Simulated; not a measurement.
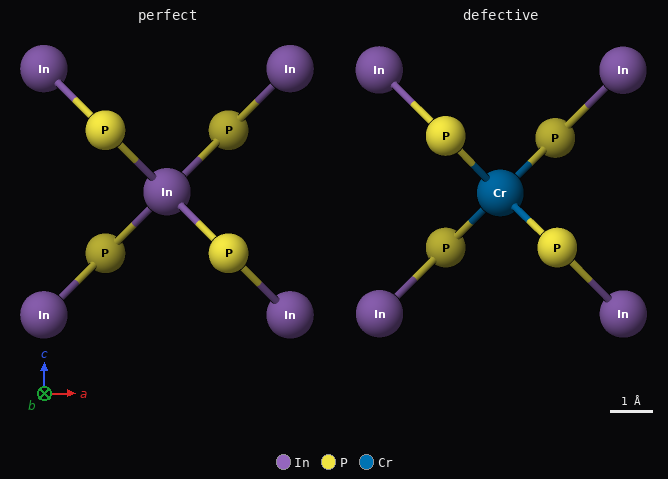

Left: perfect InP. Right: the same region with one point defect, after relaxing the atoms in a supercell of 64 sites. The picture is a ball-and-stick view of the atoms within 4.6 Å of one point, in a slice 3.4 Å thick across the line of sight, seen along the b axis.

All numbers below come from DFT, PBEsol, PAW, plane waves. Set-up: plane-wave cutoff 420 eV; k-point mesh 1 × 1 × 1; mesh shifted by (0.25, 0.25, 0.25); collinear spin. Fermi-Dirac smearing of 0.01 eV. A uniform background neutralises the charged cell. The axes drawn are those of the host's conventional cell.

**Which defect is it?**

An indium atom is replaced by chromium.

The charge state of the cell is +2.

**How does the lattice respond?**

In the host the In atom has 4 P at 2.55 Å; the Cr atom ends with 4 P at 2.27 to 2.29 Å. Of the host's atoms, a phosphorus atom moves furthest from its site, by 0.31 Å. The cell's net moment is 1.01 μB.

Limits of the set-up: the cell is charged, on a uniform background, and energies carry no finite-size correction.

The PBEsol relaxation behind this (64 atoms in its input) took 11 s on one NVIDIA GB200 GPU, with 8 threads of Arm Neoverse V2. The command was `dft run in.yaml --threads 8 --pin off --max-ram 118750MiB --runs-dir r --events-out ev --progress --plain --backend cuda --devices 0, --max-vram 170GiB`. The machine was shared, and the program was a development build.
